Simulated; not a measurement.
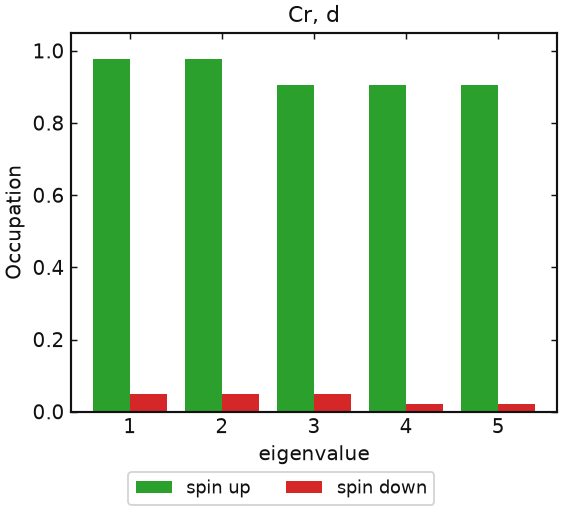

Describe the figure.

Eigenvalues of the local occupation matrix of the d shell (Löwdin-orthogonalised atomic projectors). System: CrTe, space group F-43m, 2 atoms in the cell, a structure borrowed from another compound. Method: DFT with r2SCAN, PAW plane waves, Ueff = 4.48 eV on Cr d, spin-polarised, 5×5×5 k mesh, 500 eV cutoff.

Counting eigenvalues over 0.6 as filled, Cr has 5 filled d states (d⁵), 5 up and 0 down, high spin; the eigenvalues sum to 4.9. The small eigenvalues come from mixing with neighbours' orbitals.

The structure was built from a prototype or by substitution, so it need not be a known phase.

Run time: the run behind this (2 atoms in its input) needed 38 s of wall time on one thread (processor not recorded). The program was a development build.
